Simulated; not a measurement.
**Single-point calculation, with input and output: Ru**

- system: Ru (Pm-3m, 1 atom in the cell)
- method: DFT, PBE, PAW with the program's default frozen-core files, scalar-relativistic, no spin polarisation

Its volume is 0.50 times that of the source entry. It belongs to a series of runs on one base structure; here: volume scaled by 0.5, PAW files.

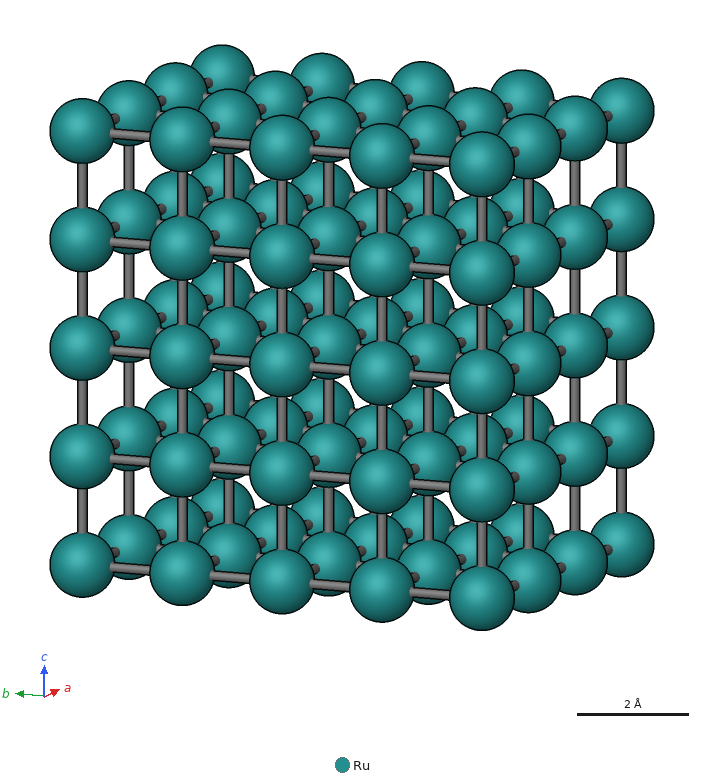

Fig. 1: The structure as given in the input (ball-and-stick view of the cell of the calculation, repeated 3 × 4 × 4, seen at an oblique angle).

Summary

```tsv
quantity	value
outcome	converged
space group (tolerance 0.01 Å)	Pm-3m (221)
electrons treated	16
free energy	−5867.9078 eV
Fermi energy	44.229 eV
pressure	735.28 GPa
largest force (length of the vector)	under 0.001 eV/Å
hardware	1 thread of Arm Neoverse V1, 24 GiB of memory available, shared host
wall time	1.6 s
peak memory	0.26 GiB
```

The cell is under a pressure of 735 GPa at this level, so it is not at its volume of zero pressure.

The input
```yaml
crystal:
  lattice:
    - [1.9938696304, 0.0, 0.0]
    - [0.0, 1.9938696304, 0.0]
    - [0.0, 0.0, 1.9938696304]
  atoms:
    - { symbol: Ru, position: [0.0, 0.0, 0.0] }
kpoints:
  mp_grid: { grid: [15, 15, 15] }
scf:
  occupations: { method: fermi_dirac, width: 0.1 }
hamiltonian:
  xc: pbe
  pseudopotentials: { kind: paw }
output:
  forces: true
  stress: true
  eigenvalues: true
  populations: true
  write_density: true
  write_potential: true
  elf: true
  volumetric_format: npy
```

Run as:
```bash
dft run input.yaml --threads 1 --pin off --max-ram 2048MiB --backend cpu --events-out ev --progress --plain --runs-dir out
```

Output
```
Engine: dft, aarch64-unknown-linux-gnu
Pseudopotentials: kind: paw
Pseudopotential: Ru, paw, valence charge 16, recommended cutoff 420 eV (normal), Ru.paw
Functional definition: PBE
  parameter kappa = 0.804
  parameter beta = 0.06672455060314922
  exchange = pbe_x(kappa = kappa, mu = beta*pi^2/3)
  correlation = pbe_c(beta = beta)
Crystal: 1 atoms, lattice volume = 7.927 Å³
Basis set: ecut = 420 eV, 171 PW (Γ), exchange–correlation on 30×30×30 points (8 copies of the dense FFT grid, shifted against one another)
Bands: 12, of which v1, the nominal top of the filled ones, is band 8 counted from 1 (7 counted from 0)
Symmetry: 48 space group operations
Space group: Pm-3m (ITA 221), of the structure as read, at distance tolerance 2.0e-5 Å
k-points: 120 of 3375
Non-local potential: Ru, projectors of the file, l = 0: 3, l = 1: 2, l = 2: 2, l = 3: 1
PAW form: soft (Blöchl's): semilocal exchange-correlation on the pseudo side does not see the compensation charge
PAW one-centre angular grid: Ru, 590 points (default); XC on 64 Gauss nodes
Initial density: superposition of atomic densities (neutral atoms: chi_scale 0, normalization atom), corrected by the library's trained network
Initial wavefunctions: pseudopotential atomic-orbital guess
Functional: x = pbe(κ = 0.804, μ = 0.2195149727645171), c = pbe(β = 0.06672455060314922)
SCF iter   1: F=—  HF=-5867.921021 eV  |F-HF|=—  |Δ(HF+E_count)|=         —  Δρ=3.81e-2  dr2=3.42e-2  ethr=1.77e-3  ⟨swp⟩=5.1  Hψ=8660  notcnv=0
preconditioner: auto → none  [metal: Δε(μ)=0.061 eV  Ē_g=18.545 eV  σ=0.100 eV  W_gap=0.15  n_scr=0 (ndim 8)  ℏωp=37.3 eV  f_vac=0.000  D(μ)=0.41/eV (n_scr^D=0)]
SCF iter   2: F=—  HF=-5867.922472 eV  |F-HF|=—  |Δ(HF+E_count)|=   1.45e-3  Δρ=1.89e-2  dr2=6.73e-3  ethr=2.14e-4  ⟨swp⟩=2.0  Hψ=2531  notcnv=0
SCF iter   3: F=—  HF=-5867.907763 eV  |F-HF|=—  |Δ(HF+E_count)|=   1.47e-2  Δρ=3.58e-3  dr2=4.62e-4  ethr=4.21e-5  ⟨swp⟩=3.0  Hψ=2427  notcnv=0
SCF iter   4: F=—  HF=-5867.907612 eV  |F-HF|=—  |Δ(HF+E_count)|=   1.51e-4  Δρ=9.29e-4  dr2=1.29e-5  ethr=2.89e-6  ⟨swp⟩=2.0  Hψ=2378  notcnv=0
SCF iter   5: F=—  HF=-5867.907770 eV  |F-HF|=—  |Δ(HF+E_count)|=   1.58e-4  Δρ=5.87e-5  dr2=1.34e-7  ethr=8.08e-8  ⟨swp⟩=2.3  Hψ=2104  notcnv=0
SCF iter   6: F=-5867.907770 eV  HF=-5867.907770 eV  |F-HF|=1.48e-9  |Δ(HF+E_count)|=   5.93e-8  Δρ=6.43e-6  dr2=2.22e-9  ethr=6.25e-10  ⟨swp⟩=10.1  Hψ=10081  notcnv=0
SCF 1 converged in 6 iterations: F = -5867.907770 eV  dr2 = 2.22e-9
  greatest PAW one-centre occupation: 1.014 electrons in one spin orbital (limit 2), on the Ru atom at site 0 (counted from 0), in its partial waves of l = 1
```

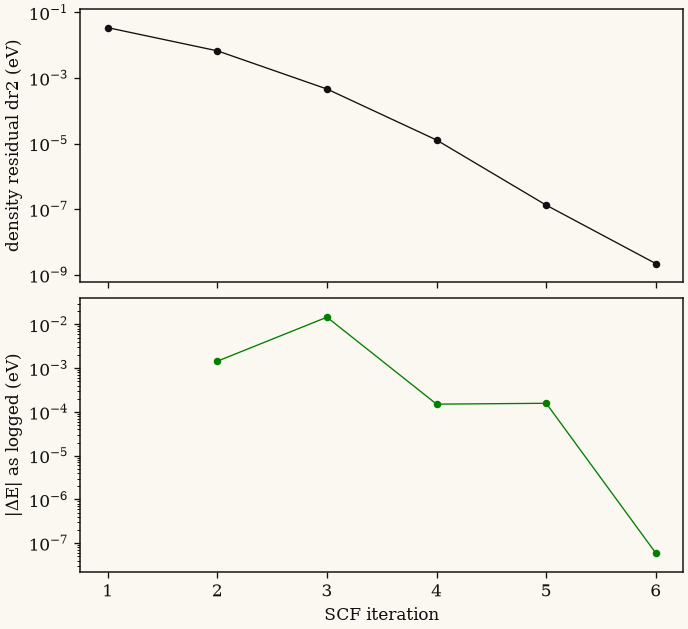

Fig. 2: Convergence of the self-consistent field: density residual dr2 and size of the energy change against the SCF iteration. The residual falls at every step.

```
SCF converged after 6 iterations
Free energy (F): -5867.907770 eV
Harris-Foulkes:  -5867.907770 eV  (|F-HF|=1.48e-9)
Internal energy: -5867.894026 eV  (E = F + TS)
E sigma→0 (E₀):  -5867.900898 eV
Entropy (-TS):   -0.013744 eV (-13.744 meV/atom)
Fermi energy:    44.228688 eV
--- Per-component energies (eV) ---
  E_band       = 227.979344
  E_kinetic    = 563.359464
  E_local      = -790.538211  (includes V_loc(G=0)·N_el)
  E_nonlocal   = 363.904306
  E_hartree    = 290.380718
  E_xc         = -201.723836
  E_vxc        = -254.380938  (∫ρ·V_xc dr)
  E_paw        = -3470.447887  (= ΣΔE_a)
  E_vpaw       = -235.125353  (= ΣTr[D̂ρ^β])
  E_aug_tail   = -0.000145  (compensation charges beyond the density's cutoff)
  E_ewald      = -2622.828434
  E_smearing   = -0.013744  (= −TS)
  E_closure    = 0.000000  (closes the sum)
  Σ components = -5867.907770   (vs F -5867.907770, Δ=0.00e0)
--- Forces (eV/Å), atoms counted from 1 ---
  atom   1  Ru    -0.00000000     0.00000000     0.00000000
  max |Σ_I F_I| component: 2.47e-32 eV/Å
--- Stress (GPa, compression-positive) ---
      735.282433       0.000000       0.000000
        0.000000     735.282433       0.000000
        0.000000       0.000000     735.282433
  P = ⅓ Tr σ = 735.2824 GPa (7352.824 kbar)
--- Band table (eV; the first three rows and the last of 120) ---
  k-point 0: bands = ["-32.9618", "1.2348", "1.2348", "1.2348", "31.0367", "31.0367", "33.4247", "48.6387", "48.6387", "48.6387", "66.1632", "66.1632"]
  k-point 1: bands = ["-32.9064", "0.8698", "1.2657", "1.2657", "31.1089", "31.4724", "33.7378", "48.1317", "48.1317", "48.6744", "65.1242", "66.7219"]
  k-point 2: bands = ["-32.7473", "-0.1117", "1.3533", "1.3533", "31.3170", "32.4180", "34.8921", "46.8513", "46.8513", "48.7764", "62.8401", "68.0719"]
  k-point 119: bands = ["-28.8815", "-3.3251", "-3.3240", "-3.3240", "31.4521", "31.5694", "31.5694", "48.7832", "54.0594", "54.0594", "68.8594", "70.0871"]
--- Löwdin populations: 1 site ---
  site symbol       q [e]
     0     Ru     15.9252
  spilling = 0.004677 (of n_electrons = 16.000000)
```

File populations.tsv
```
# site	symbol	l	j	q
# orbitals = lowdin
# n_electrons = 16.000000
# spilling = 0.004677
0	Ru	0_4S	-	1.875085
0	Ru	0_5S	-	0.565497
0	Ru	1_4P	-	5.944712
0	Ru	2_4D	-	7.539873
```

File rho_z.tsv
```
# z_ang	rho[e/angstrom^3]
# format = dft-planar-average/11
# lattice	1.993869630	0.000000000	0.000000000
# lattice	0.000000000	1.993869630	0.000000000
# lattice	0.000000000	0.000000000	1.993869630
# sites	1
# site	44	0.000000000	0.000000000	0.000000000
0.000000	3.592061e0
0.132925	3.444523e0
0.265849	3.024215e0
0.398774	2.409582e0
0.531699	1.746205e0
0.664623	1.191575e0
0.797548	8.385607e-1
0.930472	6.880921e-1
1.063397	6.880921e-1
1.196322	8.385607e-1
1.329246	1.191575e0
1.462171	1.746205e0
1.595096	2.409582e0
1.728020	3.024215e0
1.860945	3.444523e0
```

File v_z.tsv
```
# z_ang	v_es[eV]	v_tot[eV]
# format = dft-planar-average/11
# xc	pbe
# density_cutoff_ev	1680
# datasets	Ru=:simpson_from_first_knot:soft
# lattice	1.993869630	0.000000000	0.000000000
# lattice	0.000000000	1.993869630	0.000000000
# lattice	0.000000000	0.000000000	1.993869630
# sites	1
# site	44	0.000000000	0.000000000	0.000000000
0.000000	-3.937521e0	-2.428746e1
0.132925	-2.299025e0	-2.242423e1
0.265849	2.343942e0	-1.714461e1
0.398774	9.220878e0	-9.170325e0
0.531699	1.720524e1	2.290912e-1
0.664623	2.484900e1	9.379829e0
0.797548	3.064725e1	1.641940e1
0.930472	3.357316e1	1.983770e1
1.063397	3.357316e1	1.983770e1
1.196322	3.064725e1	1.641940e1
1.329246	2.484900e1	9.379829e0
1.462171	1.720524e1	2.290912e-1
1.595096	9.220878e0	-9.170325e0
1.728020	2.343942e0	-1.714461e1
1.860945	-2.299025e0	-2.242423e1
```

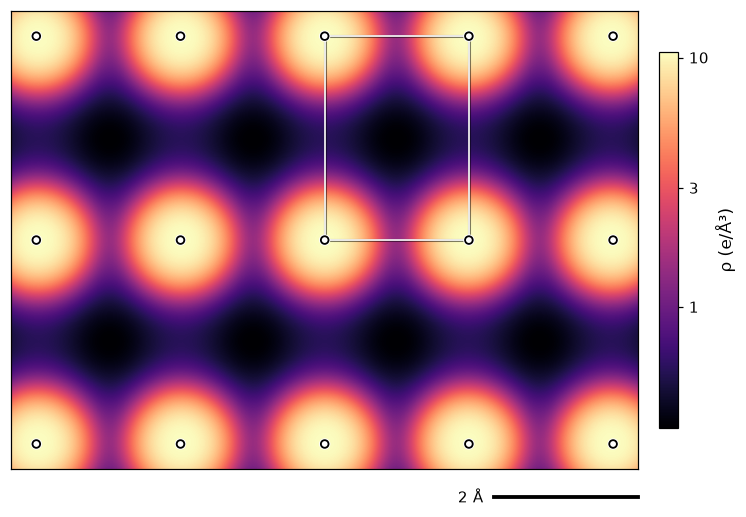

Fig. 3: Valence pseudo-density on the (011) plane of the conventional cell. Circles mark the nuclei in the plane (Ru). The plane passes through Ru nuclei. Ru–Ru (1.99 Å): ρ at the midpoint is about 1.4 e/Å³. Away from the nuclei the density in this plane falls to 0.33 e/Å³ at its lowest. The plotted fields are those of the smooth pseudo-waves, so they aren't physical inside the PAW spheres.
